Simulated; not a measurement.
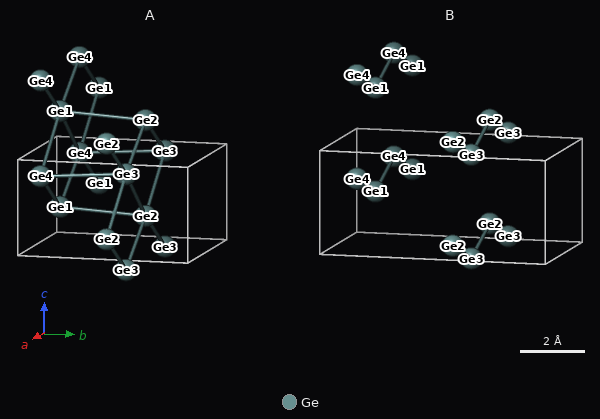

Two geometries of a crystal of Ge (built on the N_62 type) (coarse preliminary run), drawn at one scale. One is the start of a relaxation, the other its converged end. A ball-and-stick model of the cell of the calculation, repeated 2 × 1 × 2 with one cell outlined, seen from a free direction.

All numbers below come from an electronic-structure code, DFT PBE, scalar-relativistic, plane waves, PAW. Settings: plane-wave cutoff 420 eV; k-point mesh 4 × 4 × 6; occupations gaussian; smearing width 0.1 eV; no spin polarisation; cell and atoms relaxed; force threshold 0.04 eV/Å; at most 70 steps.

**Which one is relaxed?**

Structure A is the relaxed one. Case: N type (Pnma, No. 62). The largest moves relative to the cell, 0.33 Å, are those of Ge1, Ge2, Ge3 and Ge4. Ge4 goes roughly along +c. Cell: a 4.412 → 4.661 Å (+5.6 %), b 7.314 → 5.515 Å (−24.6 %), c 3.290 → 3.040 Å (−7.6 %). Volume −26.4 %. Some distances before and after: Ge1–Ge2 3.768 → 2.764 Å, Ge1–Ge4 3.358 → 2.883 Å, Ge1–Ge4 (another image) 2.333 → 2.690 Å. New near contacts form: Ge1–Ge2 (3.77 → 2.76 Å), Ge3–Ge4 (3.77 → 2.76 Å). Among the angles between lasting bonds that change: Ge4–Ge1–Ge4 142.1° → 120.1°. The space group stays Pnma (No. 62). The energy falls by 656 meV per atom in 7 accepted moves (8 points after the start). Largest force component: 1.3 eV/Å at the start, 0.024 eV/Å at the end. Pressure: 2.48 GPa at the start and 0.10 GPa at the end. At 1 point the geometry stayed and the basis and grid were re-selected for the new cell (energy shift of 0.7 meV per atom at most each time). The run took of the order of 25 core-seconds on a shared host.
